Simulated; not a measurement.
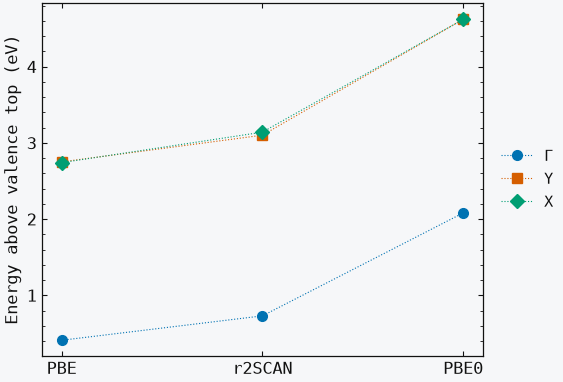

Lowest conduction level at each named k point, counted from the valence-band top at Γ, by several methods on one cell of AlIn3N4 (ordered alloy on wurtzite lattice), space group Pm (No. 6), 8 atoms in the cell, relaxed with r2SCAN; a = 5.55 Å, b = 3.42 Å, c = 5.97 Å, α = 90.00°, β = 90.23°, γ = 90.00°. All runs are without spin-orbit coupling and carry no moments. In reduced coordinates of the cell that was run, Y is (0, 0, 0.5) and X is (−0.5, 0, 0). The cell is at 4 GPa in PBE.

```csv
method,program,Γ (eV),Y (eV),X (eV)
PBE,unnamed code,0.41,2.75,2.74
r2SCAN,unnamed code,0.73,3.10,3.14
PBE0,unnamed code,2.08,4.62,4.62
```

Q: One method is left out: HSE06. Predict its row. It was run as: HSE06, built-in PAW set, 4×4×4 k mesh, 420 eV cutoff, fixed occupations.

A: HSE06 screens off the long-range part of PBE0's exact exchange, so it lies between PBE and PBE0, here 0.66 eV under PBE0 at Γ. HSE06 gives 1.42 eV at Γ, 3.89 eV at Y and 3.89 eV at X, which is +1.01 eV from PBE at Γ.

Q: Does HSE06 shift these levels rigidly from PBE?

A: The shifts are +1.01 eV at Γ, +1.14 eV at Y and +1.15 eV at X, and at points that aren't plotted +1.30 eV (Z), +1.27 eV (D), +1.18 eV (C), +1.23 eV (A) and +1.10 eV (E): over the named points that both runs hold, a spread of 0.29 eV on a mean of 1.17 eV, so one shift describes them only roughly.

Q: How do the methods rank at Γ?

A: From low to high: PBE 0.41, r2SCAN 0.73, HSE06 1.42, PBE0 2.08 eV.

Settings. PBE: built-in PAW set, 6×8×4 k mesh, 420 eV cutoff, Fermi-Dirac smearing of 0.02 eV. r2SCAN: built-in PAW set, 6×8×4 k mesh, 500 eV cutoff, fixed occupations. PBE0: built-in PAW set, 4×4×4 k mesh, 420 eV cutoff, fixed occupations.

The cell was built by a generator and needn't be a form met in nature. r2SCAN, HSE06 and PBE0: the PAW data sets were made with another functional. LDA, GGA and most meta-GGA functionals understate gaps. HSE06 and PBE0: the k mesh is coarse, so the values aren't converged, least of all with exact exchange. In reduced coordinates of the cell that was run, Z is (0, 0.5, 0), D is (0, 0.5, 0.5), C is (−0.5, 0, 0.5), A is (−0.5, 0.5, 0) and E is (−0.5, 0.5, 0.5).

Wall time of the runs with 8 atoms in the input: PBE band structure, 6.4 s; r2SCAN single point, 9.7 s; HSE06 single point, 75 s; PBE0 single point, 77 s. They ran on 4 threads of Intel Xeon 6975P-C (Granite Rapids). Launch command: `dft run input.yaml --threads 4 --pin off --max-ram 6451MiB --backend cpu --events-out ev --progress --plain --runs-dir out`. The times give a sense of scale, and aren't a controlled comparison. The hosts were shared, so the times are rough. The program was a development build.
